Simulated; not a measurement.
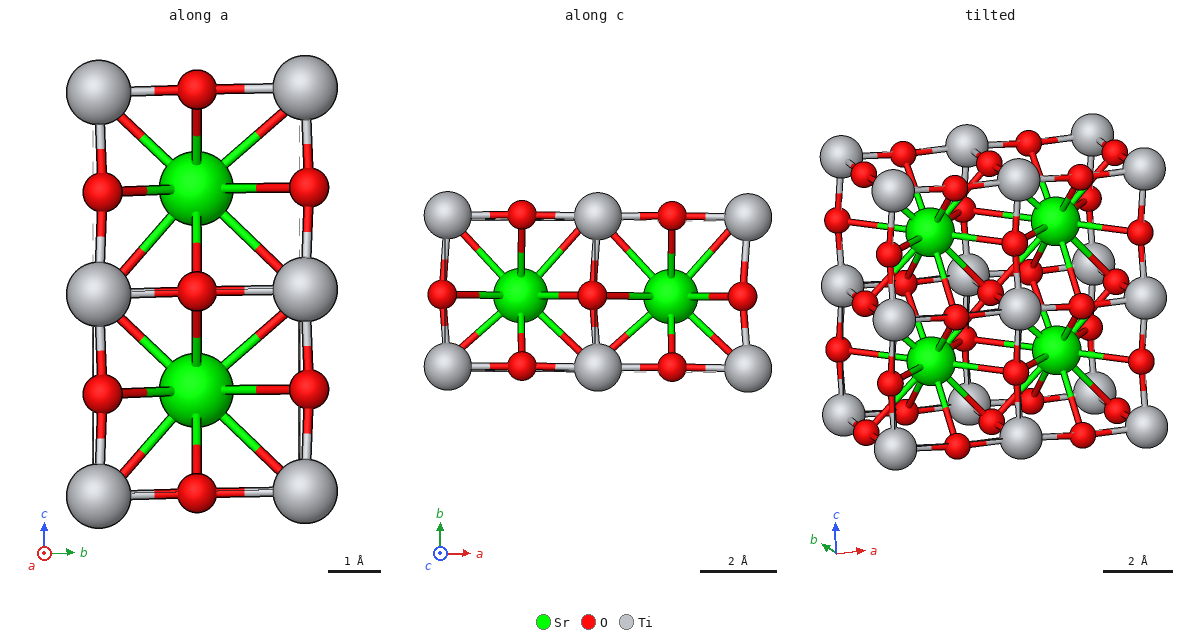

Crystal structure, ball-and-stick style, seen along the a axis, along the c axis and slightly off an axis. The solid box is one unit cell, and 2×1×2 cells are shown.

- It has the composition SrTiO₃.
- All rotations and mirrors are lost; the group is P1.
- It is a distorted form of a primitive cubic structure, space group Pm-3m (No. 221) within 0.45 Å: cubic perovskite.
- Cell content: 1 Sr, 1 Ti, 3 O, that is 1 formula unit.
- Around each Sr lie twelve O in a distorted cuboctahedral arrangement at about 2.6 to 3.0 Å. O is linked to four Sr and two Ti in a distorted octahedral arrangement (about 2.6 to 3.0 Å to Sr, 1.9 to 2.1 Å to Ti). Around each Ti lie six O in a distorted octahedral arrangement at about 1.9 to 2.1 Å.
- The bonds build a three-dimensional framework.

Origin: a known structure type with the cell strained and the atoms shaken on purpose; unrelaxed. A calculation with the program used it as input.

At this level of theory the cell isn't at rest (stretched, at -4 GPa and force components up to 1.2 eV/Å), so its distances can differ from those at equilibrium, the more so the softer the solid.

Time and hardware: the run behind this (5 atoms in its input) took 38 s (wall time) on one thread (processor not recorded). The program was a development build.
